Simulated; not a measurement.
Given this structure, the input geometry of an electronic-structure calculation (not necessarily at equilibrium); the starting structure was generated, so it need not be a known form of this composition, written in its standard cell:

```cif
data_structure
_symmetry_space_group_name_H-M 'Pm-3m'
_symmetry_Int_Tables_number 221
_cell_length_a 2.6427
_cell_length_b 2.6427
_cell_length_c 2.6427
_cell_angle_alpha 90.000
_cell_angle_beta 90.000
_cell_angle_gamma 90.000
_cell_volume 18.46
loop_
_atom_site_label
_atom_site_type_symbol
_atom_site_symmetry_multiplicity
_atom_site_Wyckoff_symbol
_atom_site_fract_x
_atom_site_fract_y
_atom_site_fract_z
_atom_site_occupancy
Mo1 Mo 1 a 0.00000 0.00000 0.00000 1
```

### Predict the [001] zone-axis pattern (80 kV, kinematic, B = 0.8 Å²).

The spots form a square net with both shortest vectors at d = 2.64 Å, 90.0° apart. They are 1 0 0 and 0 1 0. The pattern has symmetry 4mm. No reflection of this zone is absent.

Strongest reflections with d > 0.81 Å, one of each family (|F|² from tabulated Gaussian fits of the electron scattering factors, times a small damping for the curvature of the Ewald sphere):

```tsv
hkl	d (Å)	I (strongest = 100)
1 0 0	2.643	100
1 1 0	1.869	51
2 0 0	1.321	21
2 1 0	1.182	15
2 2 0	0.934	7
3 0 0	0.881	5
```

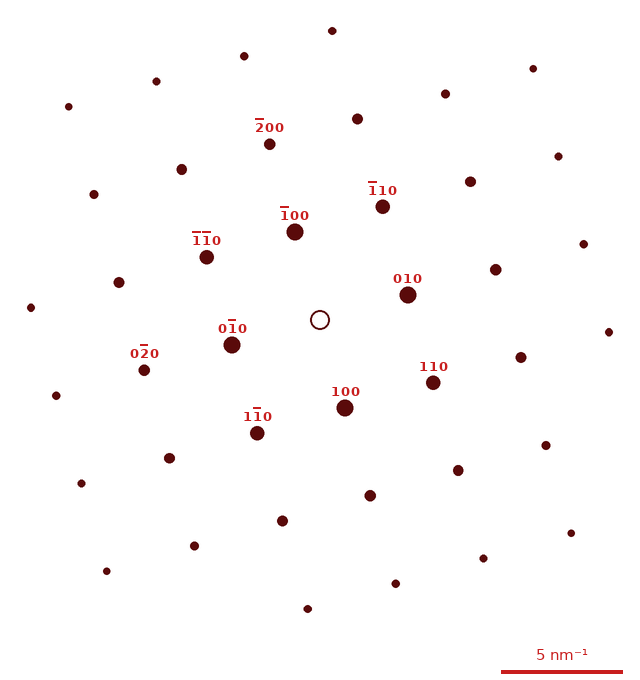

Calculated pattern, seen from the source side with [001] pointing towards the source.

Time and hardware: the run behind this needed 1.3 s of wall time on 2 threads of Arm Neoverse V1. Command: `dft run input.yaml --threads 2 --pin off --max-ram 5120MiB --backend cpu --events-out ev --progress --plain --runs-dir out`. The host was shared, so the time is rough. The program was a development build.
